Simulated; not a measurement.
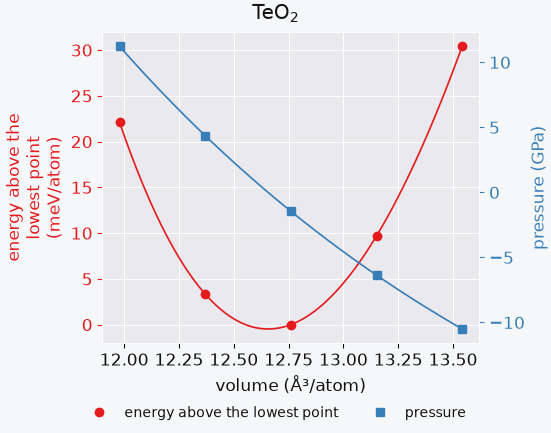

The figure shows the energy above the lowest point and pressure against volume for TeO₂, space group Fm-3m (No. 225) (one of a set of cubic test structures, which need not be the stable phase).

Calculation (development build): equation of state of a cubic crystal from periodic Kohn-Sham density functional theory without spin, third-order Birch-Murnaghan fit to the free energies; pressure corrected for the finite basis. Level: r2SCAN.

structure type fluorite; atoms in cell 3; space group number 225; lattice centring face-centred primitive; k mesh 11×11×11; occupation method Fermi–Dirac; occupation width 0.1 eV; wave cutoff 700 eV; datasets hard PAW; density tolerance 1e−09 eV; bands 18; density cutoff ratio 4; search for lower states default; xc grid level 2.

What equilibrium volume and bulk modulus follow from the curve?

Answer. A third-order Birch–Murnaghan fit gives V0 = 12.66 Å³/atom, B0 = 181 GPa and B′ = 4.5.

Read off the course of the pressure.

Answer. It falls from 11.2 GPa at volume 11.98 Å³/atom to −10.5 GPa at 13.54 Å³/atom, and changes sign near 12.66 Å³/atom.

Note: cubic model structure, not the ambient form; pseudopotentials made with PBE, not this functional.
